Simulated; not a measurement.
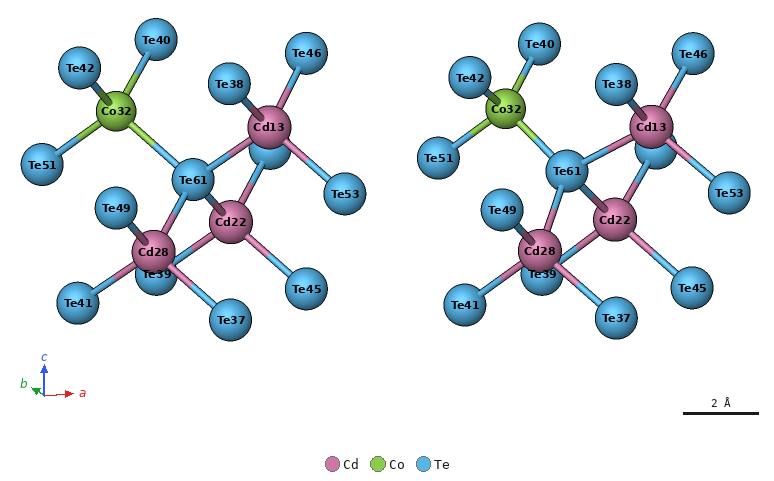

Two geometries of a defect cell of composition Cd31CoTe32 (cell charge +1), drawn at one scale. One is the start of a relaxation, the other its converged end. A ball-and-stick model of the atoms within 5.0 Å of the atom that moves most (axes of the cell of the calculation (origin shifted)), seen slightly off an axis.

Level of theory: DFT, PBEsol, PAW, plane waves. Settings: plane-wave cutoff 420 eV; k-point mesh 1 × 1 × 1; mesh shifted by (0.25, 0.25, 0.25); no spin polarisation; atoms relaxed in a fixed cell; force threshold 0.03 eV/Å; at most 80 steps.

Which of the two is the end point?

Answer. The right one is the relaxed one. The atom that moves furthest is a Te atom (0.42 Å along [−3 2 2]). Largest moves by element: Te 0.42 Å, Cd 0.16 Å, Co 0.12 Å. The lattice vectors keep their values. Near-neighbour distances that change, for instance: Co–Te 2.856 → 2.463 Å, Co–Te 2.808 → 2.463 Å, Cd–Te 2.734 → 2.900 Å, Cd–Te 2.823 → 2.900 Å. Among the angles between lasting bonds that change: Cd–Te–Co 108.5° → 121.3°, Te–Cd–Te 107.9° → 116.5°, Cd–Te–Cd 109.2° → 101.0°. After 5 geometry steps the energy has fallen by 1.428 eV per cell of the calculation. The largest force component goes from 1.1 to 0.019 eV/Å. The run took 10 s on 1 × NVIDIA GB200 with 8 threads of Arm Neoverse-V2, peak memory 2.3 GiB.

Limits of the set-up: an element that often carries a moment was run without spin polarisation; the cell is charged, on a uniform background, and energies carry no finite-size correction.
